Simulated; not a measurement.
## Electronic structure of Hf3ZrTe8 in real space

Input

```
crystal:
  lattice:
    - [7.1590174607, -3.976889655, -0.0016879457]
    - [7.1590174607, 3.976889655, -0.0016879457]
    - [-0.0023905426, 0.0, 6.8903387677]
  atoms:
    - { symbol: Zr, position: [0.5, 0.5, 0.0] }
    - { symbol: Hf, position: [0.0, 0.0, 0.0] }
    - { symbol: Hf, position: [0.7495267418, 0.2504732582, 0.5] }
    - { symbol: Hf, position: [0.2504732582, 0.7495267418, 0.5] }
    - { symbol: Te, position: [0.1236418593, 0.1236418593, 0.3331847112] }
    - { symbol: Te, position: [0.6244138207, 0.6244138207, 0.3355179033] }
    - { symbol: Te, position: [0.8758556988, 0.3727609805, 0.8322538148] }
    - { symbol: Te, position: [0.3727609805, 0.8758556988, 0.8322538148] }
    - { symbol: Te, position: [0.1241443012, 0.6272390195, 0.1677461852] }
    - { symbol: Te, position: [0.6272390195, 0.1241443012, 0.1677461852] }
    - { symbol: Te, position: [0.8763581407, 0.8763581407, 0.6668152888] }
    - { symbol: Te, position: [0.3755861793, 0.3755861793, 0.6644820967] }
basis:
  ecutwfc: 420
kpoints:
  mp_grid: { grid: [6, 6, 6] }
  band_path:
    path:
      - [[0.0, 0.0, 0.0], [-0.32714724, 0.32714724, 0.0]]
      - [[-0.67285276, -0.32714724, 0.0], [-0.5, -0.5, 0.0], [0.0, 0.0, 0.0], [-0.5, -0.5, 0.5], [-0.67294618, -0.32705382, 0.5]]
      - [[-0.32705382, 0.32705382, 0.5], [0.0, 0.0, 0.5], [0.0, 0.0, 0.0]]
      - [[-0.5, 0.0, 0.5], [0.0, 0.0, 0.0], [-0.5, 0.0, 0.0]]
    npoints: 10
hamiltonian:
  xc: pbe
scf:
  occupations: { method: gaussian, width: 0.1 }
  n_extra_bands: 30
output:
  forces: true
  stress: true
  eigenvalues: true
  populations: true
  dos: { projected: true, de: 0.02, nscf_kmesh: { grid: [8, 8, 8] } }
  bader: false
  write_density: true
  write_potential: true
  elf: true
  volumetric_format: npy
```

Run with:

```sh
dft run input.yaml --threads 4 --pin off --max-ram 8192MiB --backend cpu --events-out ev --progress --plain --runs-dir out
```

Below, planes, directions and counts refer to the conventional cell (a = 14.32 Å, b = 7.95 Å, c = 6.89 Å, α = 90.00°, β = 90.03°, γ = 90.00°).

Space group C2/m; a structure generated by program, which may or may not match a known phase.

Theory: DFT PBE, scalar-relativistic, plane waves, PAW.

In a PAW calculation such maps are meaningful between the atoms, not at the nuclei.

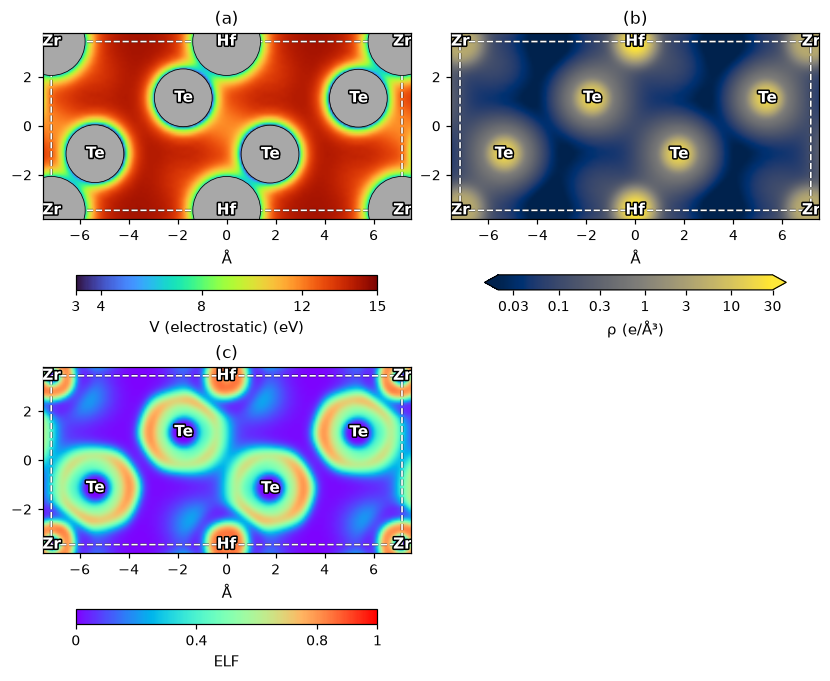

Figure 1. (a) electrostatic potential energy of an electron; (b) valence charge density (pseudo); (c) electron localisation function on the (010) plane of the conventional cell. Grey discs cover the atomic cores in the potential map.

Question: What do the fields say about this system?

Answer: The plane passes through Zr, Hf and Te nuclei. Hf–Te (2.90 Å): ρ at the midpoint is about 0.35 e/Å³; the ELF peaks at about 0.70 in the valence shell of Te, 1.3 Å from its nucleus, and is about 0.60 at the midpoint. Zr–Te (2.92 Å): ρ at the midpoint is about 0.33 e/Å³; the ELF peaks at about 0.70 in the valence shell of Te, 1.3 Å from its nucleus, and is about 0.55 at the midpoint. Between the atoms the lowest density in this plane is 0.007 e/Å³. The features right at Zr and Hf lie inside the PAW spheres, where the map follows smoothed inner orbitals and isn't to be read closely. Outside the cores the potential energy rises away from the atoms and is highest about 2.9 Å from the nearest atoms; its zero is arbitrary.

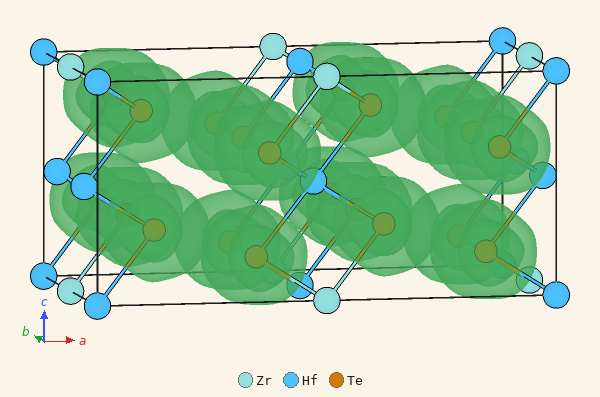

Figure 2. Isosurface of the electron localisation function at 0.55 (green), seen slightly off an axis. Core shells and regions of very low density are left out. Sticks mark near contacts.

Question: What do the ELF domains correspond to?

Answer: At this value the surface marks out 16 regions wrapped around Te (the valence shell of each), counted in one cell of 24 atoms. Regions shared between cells count once.

Question: Does the calculation make it a metal, or give it a gap?

Answer: It has no gap at the Fermi level in this calculation.

Timing: the PBE single point behind this (12 atoms in its input) took 6.8 min of wall time on 4 threads of Intel Xeon at 2.5 GHz (Skylake/Cascade Lake), with a peak memory of 5 GiB. The host was shared with other jobs. The program was a development build.
